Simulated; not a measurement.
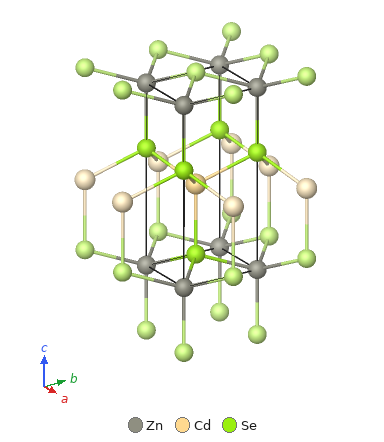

View slightly off an axis, drawn as a ball-and-stick model. The edges of the conventional unit cell are marked. Outside the box, the atoms bonded to those within are drawn, in fainter colours.

ZnCdSe$_{2}$, space group P3m1 (No. 156), a = 4.205 Å, b = 4.205 Å, c = 6.946 Å, α = 90.00°, β = 90.00°, γ = 120.00°. It goes back to a structure type filled with these elements by a generator (whether the compound takes this form wasn't checked). Earlier steps of the study may have refined or changed the cell and positions. A calculation with the program used it as input.

This one geometry was computed with an electronic-structure code (DFT, plane waves, PAW) at three levels of theory: PBEsol, r2SCAN and PBE.

> Which level gives the highest pressure at this volume, and what does that say about its equilibrium volume?

Highest: PBE (0.0 GPa), which points to the largest equilibrium volume. Lowest, with the smallest volume: PBEsol (-2.8 GPa). Levels within 0.5 GPa of each other can't be told apart.

> How does the band gap change with the level of theory?

PBEsol: a gap of 0.52 eV, direct; PBE: a gap of 0.63 eV, direct; r2SCAN: a gap of 1.15 eV, direct.

> Collect the results in a table.

| level | cutoff (eV) | k-mesh of the run's cell | gap (eV) | pressure (GPa) |
| --- | --- | --- | --- | --- |
| PBEsol | 420 | 6×6×4 | 0.52 | -2.8 |
| r2SCAN | 500 | 6×6×4 | 1.15 | -1.7 |
| PBE | 420 | 6×6×4 | 0.63 | 0.0 |

Gaps are taken on the k-mesh, the band path or extra points of each run.

Wall times with 4 atoms in the input: PBE single point, 89 s; PBEsol single point, 1.8 min; r2SCAN single point, 2.1 min. They ran on one thread of Intel Xeon at 2.7 GHz. Launch command: `dft run input.yaml --threads 1 --pin off --max-ram 2560MiB --backend cpu --events-out ev --progress --plain --runs-dir out`. Each time covers all that its run computed. The hosts were shared, and the program was a development build.
